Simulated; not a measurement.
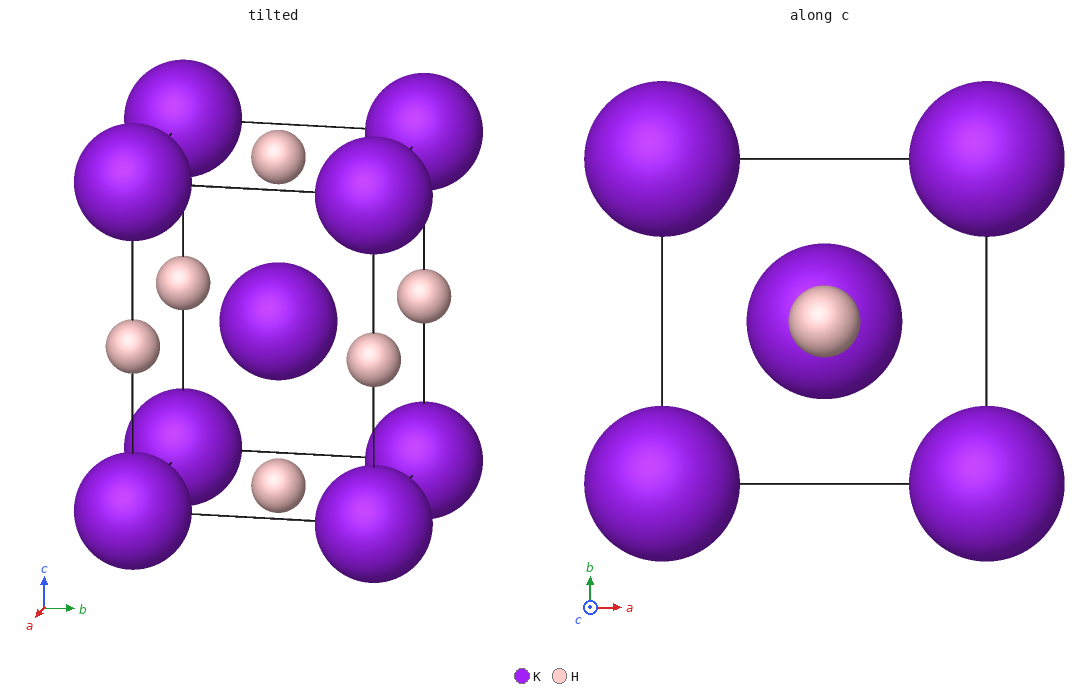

Crystal structure, spheres-only style, seen slightly off an axis and along the c axis. The lines enclose the conventional unit cell; boundary atoms appear with their images.

KH, space group I4/mmm (No. 139), a = 4.001 Å, b = 4.001 Å, c = 5.539 Å, α = 90.00°, β = 90.00°, γ = 90.00°. Source of the structure: a structure type filled with these elements by a generator (whether the compound takes this form wasn't checked). The cell was then strained or its atoms displaced on purpose. It went into a calculation with the program.

This one geometry was computed with an electronic-structure code (DFT, plane waves, PAW) at three levels of theory: PBE, r2SCAN and HSE06. It was relaxed with r2SCAN and then strained.

**How does the band gap change with the level of theory?**

PBE: a gap of 3.44 eV, direct; r2SCAN: a gap of 3.88 eV, direct; HSE06: a gap of 4.51 eV, direct.

**Collect the results in a table.**

| level | cutoff (eV) | k-mesh of the run's cell | gap (eV) | pressure (GPa) |
| --- | --- | --- | --- | --- |
| PBE | 420 | 8×8×8 | 3.44 | 0.6 |
| r2SCAN | 500 | 8×8×8 | 3.88 | 0.3 |
| HSE06 | 420 | 6×6×6 | 4.51 | 0.5 |

Gaps are taken on the k-mesh or band path of each run.

Wall time of the runs with 2 atoms in the input: PBE single point, 1.2 s; r2SCAN single point, 2.4 s; HSE06 single point, 31 s. They ran on 4 threads (processor not recorded). The times give a sense of scale, and aren't a controlled comparison. The program was a development build.
